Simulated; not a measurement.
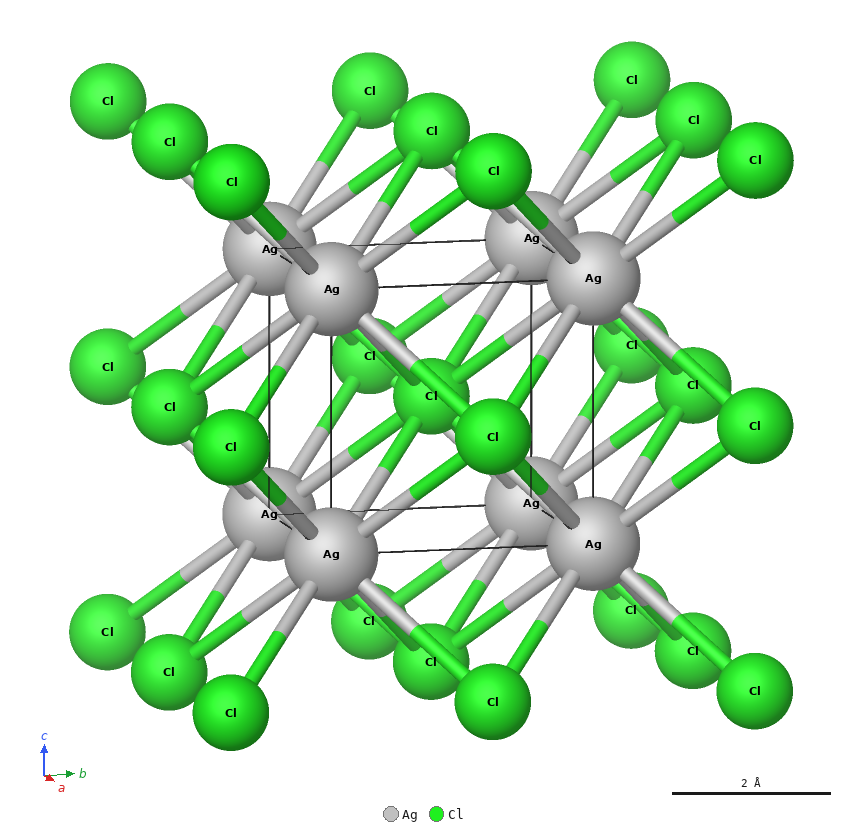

This ball-and-stick model is shown slightly off an axis. The unit cell is drawn as a box. The first bonded neighbours in the surrounding cells are also shown.

AgCl, a = 3.405 Å, b = 3.405 Å, c = 3.405 Å, α = 89.67°, β = 89.67°, γ = 89.67°. Strictly the space group is R-3m (No. 166, within 0.01 Å). It is a distorted form of a primitive cubic structure, space group Pm-3m (No. 221) within 0.25 Å: caesium chloride (CsCl, B2) type. The structure was taken from a structure type filled with these elements by a generator (whether the compound takes this form wasn't checked). The cell was then strained or its atoms displaced on purpose. It was run through an electronic-structure code as a DFT input.

This one geometry was computed with an electronic-structure code (DFT, plane waves, PAW) at three levels of theory: r2SCAN, HSE06 and PBE. It was relaxed with r2SCAN and then strained.

Which level gives the highest pressure at this volume, and what does that say about its equilibrium volume?

Answer. Highest: HSE06 (0.8 GPa) and PBE (1.1 GPa), which points to the largest equilibrium volume. Lowest, with the smallest volume: r2SCAN (-0.5 GPa). Levels within 0.5 GPa of each other can't be told apart.

How does the band gap change with the level of theory?

Answer. PBE: a gap of 0.56 eV, indirect; r2SCAN: a gap of 1.20 eV, indirect; HSE06: a gap of 1.99 eV, indirect.

Collect the results in a table.

Answer.
| level | cutoff (eV) | k-mesh of the run's cell | gap (eV) | pressure (GPa) |
| --- | --- | --- | --- | --- |
| r2SCAN | 500 | 8×8×8 | 1.20 | -0.5 |
| HSE06 | 420 | 6×6×6 | 1.99 | 0.8 |
| PBE | 420 | 8×8×8 | 0.56 | 1.1 |

Gaps are taken on the k-mesh, the band path or extra points of each run.

Wall-clock times with 2 atoms in the input: PBE single point, 0.92 s; r2SCAN single point, 2.3 s; HSE06 single point, 27 s. They ran on 4 threads (processor not recorded). This isn't a like-for-like benchmark. The program was a development build.
